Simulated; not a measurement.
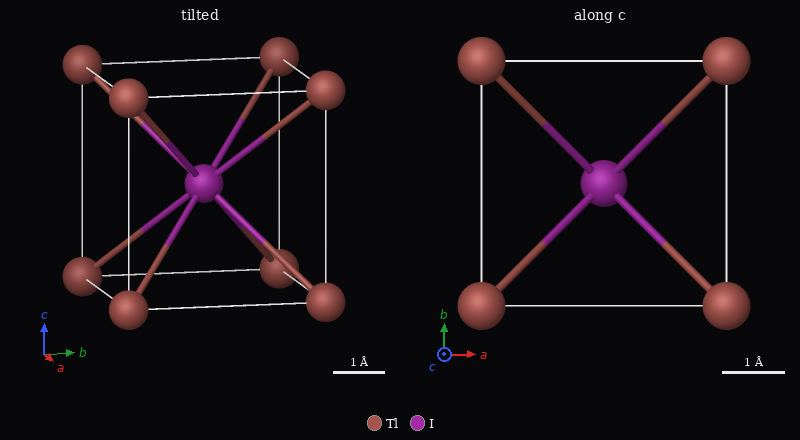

Crystal structure, ball-and-stick style, seen slightly off an axis and along the c axis. Thin lines show the conventional unit cell, with boundary atoms drawn in all their periodic places.

TlI, space group P4/mmm (No. 123), a = 3.992 Å, b = 3.992 Å, c = 4.244 Å, α = 90.00°, β = 90.00°, γ = 90.00°. The structure comes from a structure type filled with these elements by a generator (whether the compound takes this form wasn't checked). The cell was then strained or its atoms displaced on purpose. It went into a calculation with the program.

This one geometry was computed with an electronic-structure code (DFT, plane waves, PAW) at three levels of theory: r2SCAN, PBE and HSE06. It was relaxed with r2SCAN and then strained.

**How does the band gap change with the level of theory?**

PBE: a gap of 0.98 eV, indirect; r2SCAN: a gap of 1.30 eV, indirect; HSE06: a gap of 1.45 eV, indirect.

**Collect the results in a table.**

| level | cutoff (eV) | k-mesh of the run's cell | gap (eV) | pressure (GPa) |
| --- | --- | --- | --- | --- |
| r2SCAN | 500 | 6×6×6 | 1.30 | 3.4 |
| PBE | 420 | 6×6×6 | 0.98 | 3.7 |
| HSE06 | 420 | 4×4×4 | 1.45 | 3.6 |

Gaps are taken on the k-mesh or band path of each run.

Wall time of the runs with 2 atoms in the input: PBE single point, 1.2 s; r2SCAN single point, 3 s; HSE06 single point, 23 s. They ran on 4 threads (processor not recorded). This isn't a like-for-like benchmark. The program was a development build.
